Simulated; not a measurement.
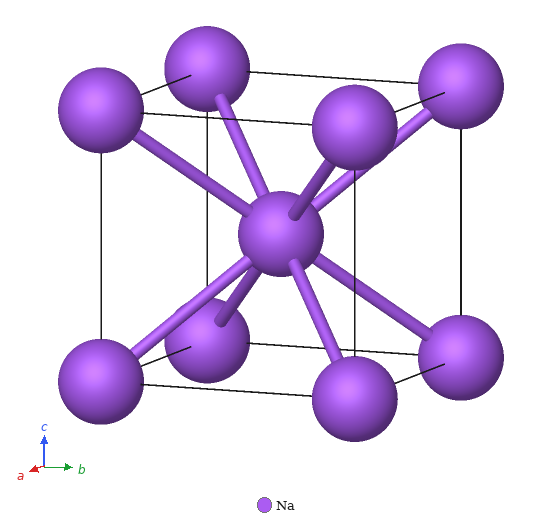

Crystal structure, ball-and-stick style, seen slightly off an axis. Thin lines show the conventional unit cell, with boundary atoms drawn in all their periodic places.

The lattice constants are a = 4.17 Å, b = 4.17 Å, c = 4.17 Å, α = 90.00°, β = 90.00°, γ = 90.00°.

Bond cut-offs: Na–Na up to 4.05 Å (cut-off distances).

> How many atoms make up the cell?

2 (sodium), counting shared atoms by their share.

> Which prototype does it follow?

Body-centred cubic (W type).

> Is the bonded network molecular, chain-like, layered or three-dimensional?

The bonds build a three-dimensional framework.

Provenance: the standard structure of this element. The cell was then set to another volume. It was the input of a calculation with the program.

Time and hardware: the PBEsol single point behind this needed 0.57 s on 4 threads (processor not recorded). The program was a development build.
